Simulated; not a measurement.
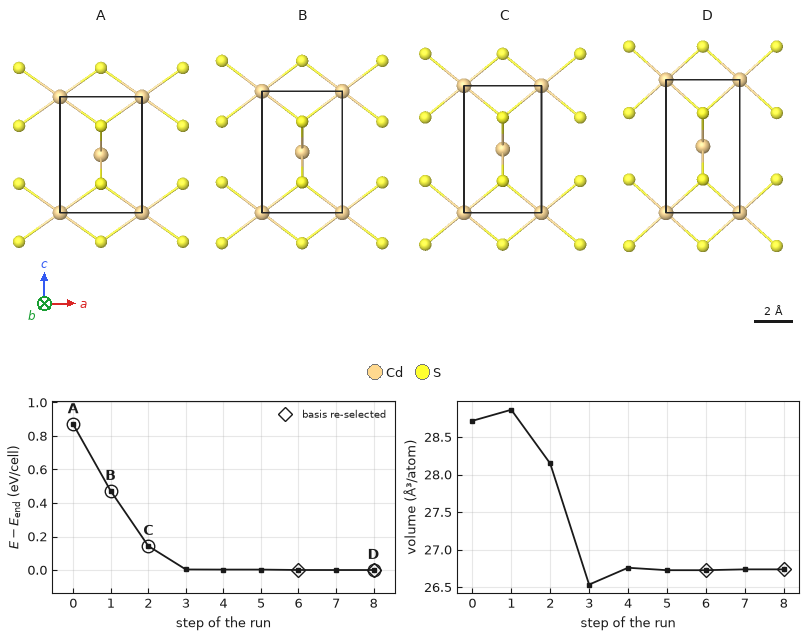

Frames of a relaxation of crystalline CdS (a generated structure, set up in P4_2/mmc), marked on the history of the run. Style: ball-and-stick. Shown: the cell of the calculation, along the b axis.

All numbers below come from an electronic-structure code, DFT PBE, scalar-relativistic, plane waves, PAW.

The input:
```yaml
crystal:
  lattice:
    - [4.33069787, 0.0, 0.0]
    - [0.0, 4.33069787, 0.0]
    - [0.0, 0.0, 6.12453166]
  atoms:
    - { symbol: Cd, position: [0.0, 0.5, 0.0] }
    - { symbol: Cd, position: [0.5, 0.0, 0.5] }
    - { symbol: S, position: [0.5, 0.5, 0.25] }
    - { symbol: S, position: [0.5, 0.5, 0.75] }
basis:
  ecutwfc: 420
kpoints:
  mp_grid: { grid: [12, 12, 8] }
hamiltonian:
  xc: pbe
scf:
  occupations: { method: gaussian, width: 0.1 }
output:
  forces: true
  stress: true
  eigenvalues: true
relax:
  adjacent_minimum: "off"
  f_tol: 0.01
  max_steps: 80
  cell: { stress_tol: 0.05 }
```

Run as
```bash
dft run input.yaml --threads 1 --pin off --max-ram 2048MiB --backend cpu --events-out ev --progress --plain --runs-dir out
```

Question: Describe the path.

Answer: Over 6 accepted moves (8 points after the start) the energy falls by 0.870 eV per cell of the calculation. All forces vanish by symmetry, so only the cell relaxes. Pressure: 0.66 GPa at the start and 0.01 GPa at the end. At 2 points the geometry stayed and the basis and grid were re-selected for the new cell (energy shift of 2.4 meV per cell of the calculation at most each time). The atoms keep their places relative to the cell (all moves are under 0.005 Å). Cell: a = b 4.331 → 3.901 Å (−9.9 %), c 6.125 → 7.028 Å (+14.7 %). Volume −6.9 %. Among the contacts that change: Cd1–S3 2.652 → 2.625 Å. Among the angles between lasting bonds that change: S3–Cd1–S3 109.5° → 96.0°, Cd1–S3–Cd1 109.5° → 96.0°, S3–Cd1–S4 70.5° → 84.0°. The space group stays P4_2/mmc (No. 131). The run took 3.1 min on 1 thread of Arm Neoverse V2, on a shared host, peak memory 0.62 GiB. Energy changes below include the shifts from bases selected anew. From step 0 to 1: volume +0.5 %, energy −0.398 eV per cell of the calculation. From step 1 to 2: volume −2.5 %, energy −0.328 eV per cell of the calculation. From step 2 to 8: volume −5.0 %, energy −0.143 eV per cell of the calculation.

```
step  E − E(0), meV/atom  pressure, GPa  volume, Å³/atom                      note
   0                0.00           0.66           28.716                          
   1              -99.49          -0.47           28.864                          
   2             -181.56          -0.79           28.148                          
   3             -216.58           0.28           26.535                          
   4             -216.74          -0.06           26.759                          
   5             -216.75           0.00           26.727                          
   6             -217.35           0.07           26.727  same geometry, new basis
   7             -217.39           0.01           26.738                          
   8             -217.39           0.01           26.738  same geometry, new basis
```
